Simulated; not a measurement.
**CaHI: a changed input and its effect**

System: CaHI (6 atoms in the cell).
Method of run 1: DFT, r2SCAN, paw_fr, spin-orbit coupling.

The structure is a generated one, with these elements put on the sites of a known structure type; it need not be a known phase. Text and figures count atoms from 1; the logs count them from 0 in places.

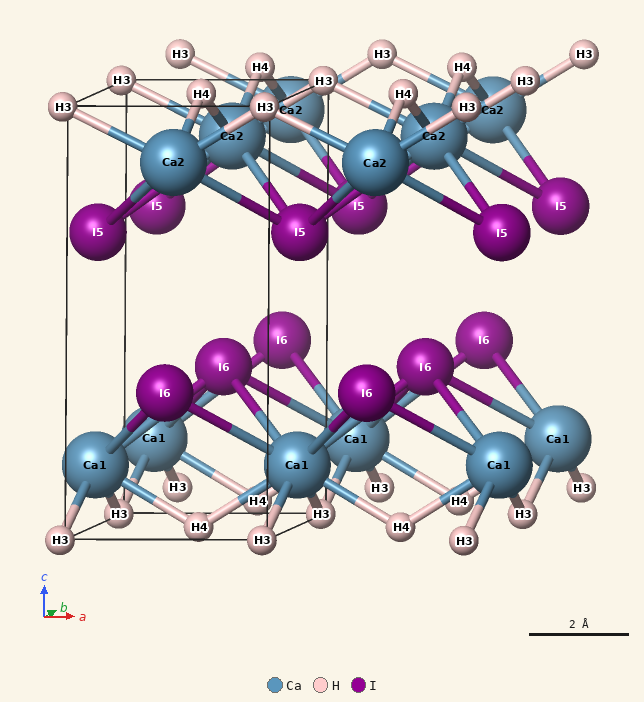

Fig. 1: The structure as given in the input (ball-and-stick view of the cell of the calculation, repeated 2 × 2 × 1, seen slightly off an axis; atoms are numbered from 1 in the order of the input).

### The input, run 1
```yaml
crystal:
  lattice:
    - [4.21306921, 0.09176867, 0.07177361]
    - [0.09176867, 4.09881913, 0.04404738]
    - [0.14717561, 0.09032217, 8.81843881]
  atoms:
    - { symbol: Ca, position: [0.005597, 0.488549, 0.142407] }
    - { symbol: Ca, position: [0.527662, 0.990129, 0.870626] }
    - { symbol: H, position: [0.983687, 0.967111, 3.2e-05] }
    - { symbol: H, position: [0.516006, 0.496807, 0.998668] }
    - { symbol: I, position: [0.006168, 0.506383, 0.678033] }
    - { symbol: I, position: [0.481211, 0.025483, 0.336512] }
kpoints:
  mp_grid: { grid: [4, 5, 2], shift: [0.5, 0.0, 0.0] }
magnetization:
  noncollinear: true
  spin_orbit: true
scf:
  occupations: { method: fermi_dirac, width: 0.0669 }
hamiltonian:
  pseudopotentials: { kind: paw_fr }
  xc: r2scan
basis:
  ecutwfc: 500
output:
  forces: true
  stress: true
  eigenvalues: true
  write_density: true
  write_potential: true
  elf: true
  volumetric_format: npy
```

Command:
```bash
dft run input.yaml --threads 1 --pin off --max-ram 2560MiB --backend cpu --events-out ev --progress --plain --runs-dir out
```

Hardware: 1 thread of Intel Xeon (Granite Rapids), 192 GiB of memory available, shared host.

### Output, shortened to warnings, some set-up lines, iterations and results (run 1)
```
Basis set: ecut = 500 eV, 3869 PW (Γ), exchange–correlation on 128×120×288 points (64 copies of the dense FFT grid, shifted against one another)
Symmetry: 1 space group operations + 1 with time reversal
k-points: 20 of 40 (time reversal used)
Initial density: superposition of atomic densities (chi_scale 0.1, normalization cell, long waves kept (reshape's long-wave potential 0.82 eV rms))
[...]
SCF iter   1: F=—  HF=-18734.246673 eV  |F-HF|=—  |Δ(HF+E_count)|=         —  Δρ=1.45e-1  dr2=2.29e2  dr2_τ=3.64e-1  dr2_m=0.00e0 (ungated)  ethr=3.10e-3  |M|=0.00e0 …
SCF iter   2: F=—  HF=-18719.733678 eV  |F-HF|=—  |Δ(HF+E_count)|=    1.45e1  Δρ=6.14e-2  dr2=4.90e1  dr2_τ=1.74e-1  dr2_m=0.00e0 (ungated)  ethr=3.10e-3  |M|=0.00e0 …
SCF iter   3: F=—  HF=-18715.308085 eV  |F-HF|=—  |Δ(HF+E_count)|=    4.43e0  Δρ=2.58e-2  dr2=1.04e1  dr2_τ=2.86e-2  dr2_m=0.00e0 (ungated)  ethr=3.10e-3  |M|=0.00e0 …
SCF iter   4: F=—  HF=-18713.690688 eV  |F-HF|=—  |Δ(HF+E_count)|=    1.62e0  Δρ=1.17e-2  dr2=1.12e0  dr2_τ=1.21e-3  dr2_m=0.00e0 (ungated)  ethr=3.10e-3  |M|=0.00e0 …
SCF iter   5: F=—  HF=-18713.550330 eV  |F-HF|=—  |Δ(HF+E_count)|=   1.40e-1  Δρ=6.09e-3  dr2=7.89e-2  dr2_τ=1.06e-3  dr2_m=0.00e0 (ungated)  ethr=2.00e-3  |M|=0.00e0 …
SCF iter   6: F=—  HF=-18713.549197 eV  |F-HF|=—  |Δ(HF+E_count)|=   1.13e-3  Δρ=1.78e-3  dr2=1.02e-2  dr2_τ=7.43e-5  dr2_m=0.00e0 (ungated)  ethr=1.41e-4  |M|=0.00e0 …
SCF iter   7: F=—  HF=-18713.548879 eV  |F-HF|=—  |Δ(HF+E_count)|=   3.17e-4  Δρ=8.74e-4  dr2=4.88e-3  dr2_τ=1.31e-5  dr2_m=0.00e0 (ungated)  ethr=1.82e-5  |M|=0.00e0 …
SCF iter   8: F=—  HF=-18713.547996 eV  |F-HF|=—  |Δ(HF+E_count)|=   8.83e-4  Δρ=4.80e-4  dr2=1.70e-3  dr2_τ=5.73e-6  dr2_m=0.00e0 (ungated)  ethr=8.72e-6  |M|=0.00e0 …
SCF iter   9: F=—  HF=-18713.547650 eV  |F-HF|=—  |Δ(HF+E_count)|=   3.47e-4  Δρ=2.73e-4  dr2=6.42e-4  dr2_τ=1.91e-6  dr2_m=0.00e0 (ungated)  ethr=3.04e-6  |M|=0.00e0 …
SCF iter  10: F=—  HF=-18713.547478 eV  |F-HF|=—  |Δ(HF+E_count)|=   1.72e-4  Δρ=9.03e-5  dr2=8.96e-5  dr2_τ=1.21e-7  dr2_m=0.00e0 (ungated)  ethr=1.15e-6  |M|=0.00e0 …
SCF iter  11: F=—  HF=-18713.547509 eV  |F-HF|=—  |Δ(HF+E_count)|=   3.14e-5  Δρ=2.25e-5  dr2=3.24e-6  dr2_τ=5.83e-9  dr2_m=0.00e0 (ungated)  ethr=1.60e-7  |M|=0.00e0 …
SCF iter  12: F=-18713.547509 eV  HF=-18713.547509 eV  |F-HF|=2.15e-9  |Δ(HF+E_count)|=   5.86e-7  Δρ=3.90e-6  dr2=2.36e-8  dr2_τ=3.21e-10  dr2_m=0.00e0 (ungated)  …
SCF 1 converged in 12 iterations: F = -18713.547509 eV  dr2 = 2.36e-8
SCF converged after 12 iterations
Magnetization: |M| = 0.0000 μB,  M = (+0.0000, +0.0000, +0.0000) μB
Absolute magnetization: 0.0000 μB (∫|m|)
  site 0: m = (+0.0000, +0.0000, +0.0000) μB, |m| = 0.0000 μB  (R = 0.95 Å)
  site 1: m = (+0.0000, +0.0000, +0.0000) μB, |m| = 0.0000 μB  (R = 0.93 Å)
  site 2: m = (+0.0000, +0.0000, +0.0000) μB, |m| = 0.0000 μB  (R = 0.93 Å)
  site 3: m = (+0.0000, +0.0000, +0.0000) μB, |m| = 0.0000 μB  (R = 0.95 Å)
  site 4: m = (+0.0000, +0.0000, +0.0000) μB, |m| = 0.0000 μB  (R = 1.33 Å)
  site 5: m = (+0.0000, +0.0000, +0.0000) μB, |m| = 0.0000 μB  (R = 1.32 Å)
Free energy (F): -18713.547509 eV
Harris-Foulkes:  -18713.547509 eV  (|F-HF|=2.15e-9)
Internal energy: -18713.547509 eV  (E = F + TS)
E sigma→0 (E₀):  -18713.547509 eV
Fermi energy:    6.585719 eV
--- Per-component energies (eV) ---
  E_band       = -1125.678077
  E_kinetic    = 957.304741
  E_local      = -5541.134803  (includes V_loc(G=0)·N_el)
  E_nonlocal   = -50.735523
  E_hartree    = 2570.704706
  E_xc         = -533.738667
  E_vxc        = -692.061414  (∫ρ·V_xc dr)
  E_paw        = -11382.294989  (= ΣΔE_a)
  E_vpaw       = -981.042624  (= ΣTr[D̂ρ^β])
  E_aug_tail   = -0.000898  (compensation charges beyond the density's cutoff)
  E_vtau       = 40.586785  (kinetic-family band-sum trace: ∫τ·v_τ [+ j·A + Jᵃ·Aᵃ] dr)
  E_ewald      = -4733.383733
  E_core_change = -0.268345  (= ΣΔE_core)
  E_smearing   = -0.000000  (= −TS)
  E_closure    = 0.000000  (closes the sum)
  Σ components = -18713.547509   (vs F -18713.547509, Δ=0.00e0)
--- Forces (eV/Å), atoms counted from 1 ---
  atom   1  Ca    -0.15996601    -0.01357006     0.11114983
  atom   2  Ca    -0.21653064     0.10721746    -0.41791573
  atom   3  H      0.31622830     0.22643164     0.21689852
  atom   4  H     -0.10475462    -0.08603831     0.20687516
  atom   5  I      0.05760468    -0.07348538     0.47739906
  atom   6  I      0.10740597    -0.16056400    -0.59444735
  max |Σ_I F_I| component: 4.05e-5 eV/Å
--- Stress (GPa, compression-positive) ---
       -3.246681      -0.708334      -0.346711
       -0.708334      -1.715405      -0.359110
       -0.346711      -0.359110      -1.365589
  P = ⅓ Tr σ = -2.1092 GPa (-21.092 kbar)
```

For run 2 the input was changed thus:
```diff
-  noncollinear: true
-  spin_orbit: true
+  spin_polarized: false
-  pseudopotentials: { kind: paw_fr }
+  pseudopotentials: { kind: paw }
```

What does this change do to the results?

Spin–orbit coupling is switched off. The total energies belong to different models, so their difference says nothing on which is more stable or more accurate. The gap on the mesh goes from 3.49 to 3.75 eV. The SCF takes 7 iterations against 12. On the same kind of shared host run 2 took about 0.15 times as long. The two runs start from different initial densities, which also moves the count.

### Output, shortened to warnings, some set-up lines, iterations and results (run 2)
```
Basis set: ecut = 500 eV, 3869 PW (Γ), exchange–correlation on 128×120×288 points (64 copies of the dense FFT grid, shifted against one another)
Symmetry: 1 space group operations
k-points: 20 of 40 (time reversal used)
Initial density: superposition of atomic densities (neutral atoms: chi_scale 0, normalization atom), corrected by the library's trained network
[...]
SCF iter   1: F=—  HF=-18738.683117 eV  |F-HF|=—  |Δ(HF+E_count)|=         —  Δρ=4.42e-3  dr2=4.08e-2  dr2_τ=7.50e-3  ethr=1.77e-3  ⟨swp⟩=10.9  Hψ=4031  notcnv=0
SCF iter   2: F=—  HF=-18738.753359 eV  |F-HF|=—  |Δ(HF+E_count)|=   7.02e-2  Δρ=2.28e-3  dr2=1.10e-2  dr2_τ=2.04e-4  ethr=7.29e-5  ⟨swp⟩=3.2  Hψ=1344  notcnv=0  defer=30
SCF iter   3: F=—  HF=-18738.751950 eV  |F-HF|=—  |Δ(HF+E_count)|=   1.41e-3  Δρ=4.73e-4  dr2=2.01e-4  dr2_τ=4.30e-5  ethr=1.96e-5  ⟨swp⟩=2.0  Hψ=1060  notcnv=0  defer=30
SCF iter   4: F=—  HF=-18738.752084 eV  |F-HF|=—  |Δ(HF+E_count)|=   1.35e-4  Δρ=1.62e-4  dr2=3.78e-5  dr2_τ=2.10e-6  ethr=3.58e-7  ⟨swp⟩=2.0  Hψ=1210  notcnv=0  defer=30
SCF iter   5: F=—  HF=-18738.752152 eV  |F-HF|=—  |Δ(HF+E_count)|=   6.82e-5  Δρ=3.23e-5  dr2=3.01e-6  dr2_τ=9.14e-8  ethr=6.75e-8  ⟨swp⟩=2.0  Hψ=1226  notcnv=0  defer=30
SCF iter   6: F=—  HF=-18738.752152 eV  |F-HF|=—  |Δ(HF+E_count)|=   3.33e-8  Δρ=9.73e-6  dr2=1.25e-7  dr2_τ=6.60e-9  ethr=5.37e-9  ⟨swp⟩=2.0  Hψ=1182  notcnv=0  defer=30
SCF iter   7: F=-18738.752152 eV  HF=-18738.752152 eV  |F-HF|=6.25e-9  |Δ(HF+E_count)|=   1.33e-7  Δρ=2.23e-6  dr2=8.34e-9  dr2_τ=4.41e-10  ethr=1.79e-10  ⟨swp⟩=16.8  Hψ=5273 …
SCF 1 converged in 7 iterations: F = -18738.752152 eV  dr2 = 8.34e-9
SCF converged after 7 iterations
Free energy (F): -18738.752152 eV
Harris-Foulkes:  -18738.752152 eV  (|F-HF|=6.25e-9)
Internal energy: -18738.752152 eV  (E = F + TS)
E sigma→0 (E₀):  -18738.752152 eV
Fermi energy:    6.473730 eV
--- Per-component energies (eV) ---
  E_band       = -1126.549003
  E_kinetic    = 956.827608
  E_local      = -5539.299234  (includes V_loc(G=0)·N_el)
  E_nonlocal   = -52.459264
  E_hartree    = 2569.789384
  E_xc         = -533.516270
  E_vxc        = -691.848438  (∫ρ·V_xc dr)
  E_paw        = -11406.414522  (= ΣΔE_a)
  E_vpaw       = -979.909781  (= ΣTr[D̂ρ^β])
  E_aug_tail   = -0.000897  (compensation charges beyond the density's cutoff)
  E_vtau       = 40.559160  (kinetic-family band-sum trace: ∫τ·v_τ [+ j·A + Jᵃ·Aᵃ] dr)
  E_ewald      = -4733.383733
  E_core_change = -0.295225  (= ΣΔE_core)
  E_smearing   = -0.000000  (= −TS)
  E_closure    = 0.000000  (closes the sum)
  Σ components = -18738.752152   (vs F -18738.752152, Δ=0.00e0)
--- Forces (eV/Å), atoms counted from 1 ---
  atom   1  Ca    -0.16013377    -0.01403855     0.11829264
  atom   2  Ca    -0.21584504     0.10723122    -0.42520116
  atom   3  H      0.31637176     0.22652909     0.21745706
  atom   4  H     -0.10500036    -0.08587933     0.20714691
  atom   5  I      0.05712304    -0.07362331     0.48469131
  atom   6  I      0.10750667    -0.16025322    -0.60237974
  max |Σ_I F_I| component: 3.41e-5 eV/Å
--- Stress (GPa, compression-positive) ---
       -3.269578      -0.707431      -0.347618
       -0.707431      -1.731453      -0.358276
       -0.347618      -0.358276      -1.389982
  P = ⅓ Tr σ = -2.1303 GPa (-21.303 kbar)
```

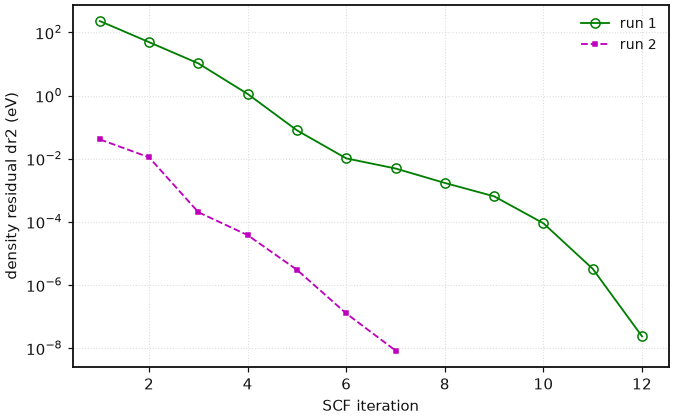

Fig. 2: Convergence of the two runs: density residual dr2 against the SCF iteration. Run 1 takes 12 iterations in all, and run 2 takes 7.

### The two runs side by side

| quantity | run 1 | run 2 |
| --- | --- | --- |
| outcome | converged | converged |
| free energy per atom (eV) | −3118.9246 | −3123.1254 |
| gap on the mesh (eV) | 3.49 | 3.75 |
| net moment of the cell (μB) | 0.00 | – |
| absolute moment of the cell (μB) | 0.00 | – |
| pressure (GPa) | −2.11 | −2.13 |
| largest force (eV/Å) | 0.625 | 0.633 |
| SCF iterations | 12 | 7 |
| irreducible k-points | 20 | 20 |
| plane waves at Γ | 3869 | 3869 |
| wall time (shared host) | 1.9 min | 17 s |
